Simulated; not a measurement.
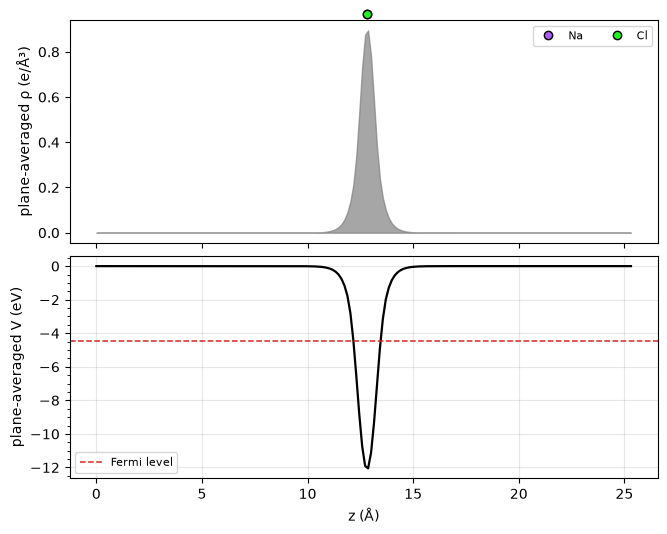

Figure. NaCl. Plane average of the electrostatic potential (local pseudopotential plus Hartree) felt by an electron and of the valence pseudo-density across the slab. Circles mark the heights of the atoms.

A structure generated by program, which may or may not match a known phase.

Method: DFT LDA, scalar-relativistic, plane waves, PAW.

The calculation's input:

```
crystal:
  lattice:
    - [4.5420091397, -3.242e-07, 0.0]
    - [-2.2710042891, 3.9334954613, 0.0]
    - [0.0, 0.0, 25.4512216]
  atoms:
    - { symbol: Na, position: [0.0, 0.0, 0.2946901552] }
    - { symbol: Cl, position: [0.6666666667, 0.3333333333, 0.2946725181] }
  periodic: [true, true, false]
basis:
  ecutwfc: 420
kpoints:
  mp_grid: { grid: [6, 6, 1] }
  band_path:
    path:
      - [0.0, 0.0, 0.0]
      - [0.5, 0.0, 0.0]
      - [0.33333333, 0.33333333, 0.0]
      - [0.0, 0.0, 0.0]
    npoints: 14
hamiltonian:
  xc: lda
scf:
  occupations: { method: gaussian, width: 0.02 }
  n_extra_bands: 6
output:
  forces: true
  stress: true
  eigenvalues: true
  populations: true
  dos: { projected: true, de: 0.02, nscf_kmesh: { grid: [9, 9, 1] } }
  bader: true
  write_density: true
  write_potential: true
  elf: true
  volumetric_format: npy
```

Run with:

```sh
dft run input.yaml --threads 1 --pin off --max-ram 2048MiB --backend cpu --events-out ev --progress --plain --runs-dir out
```

Question: How far above the Fermi level of the calculation is the vacuum level?

Answer: 4.5 eV. The slab has a gap, so the Fermi level lies inside it and this isn't a work function in the metallic sense.

Question: What are the slab's thickness and the vacuum gap?

Answer: The outermost nuclei are 0.0 Å apart, in 1 atomic plane; the empty part of the cell is 25.5 Å wide.

Run time: the LDA single point behind this (2 atoms in its input) took 36 s (wall time) on one thread of Arm Neoverse V2, with a peak memory of 0.47 GiB. The host was shared with other jobs. The program was a development build.
